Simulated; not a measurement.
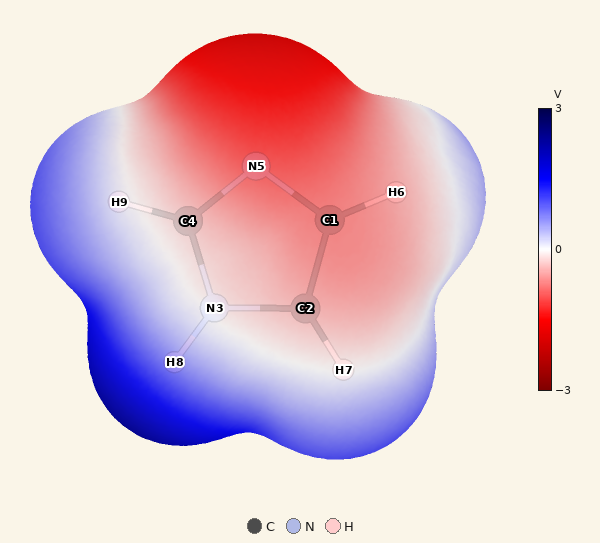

Figure 1: C₃H₄N₂. The molecular electrostatic potential painted on the density surface at 0.001 e/bohr³, seen across its widest extent; red is negative and blue positive.

Geometry: PBE0-D4/def2-TZVP.

All numbers below come from RKS PBE0-D4/def2-TZVPP.

```xyz
9

C     0.0112    1.1339   -0.4683
C     0.7182   -0.0096   -0.7061
N     0.2132   -0.9294    0.1727
C    -0.7581   -0.3129    0.8892
N    -0.9053    0.9337    0.5269
H     0.1126    2.0891   -0.9594
H     1.5092   -0.2463   -1.3978
H     0.5092   -1.8845    0.2677
H    -1.3217   -0.8202    1.6580
```

Which sites attract a positive test charge, and which a negative one?

Answer. A positive charge is drawn to the negative regions and a negative charge to the positive ones. The most negative region (about −1.9 V) lies over N5, the most positive (about +2.3 V) over H8. N5 is a likely acceptor of a hydrogen bond.

Run time: a run of the PBE0-D4/def2-TZVPP single point behind this (9 atoms in its input) needed 1.8 s on 4 threads of Intel Xeon Platinum 8259CL. The host was shared, so the time is rough. The program was a development build.
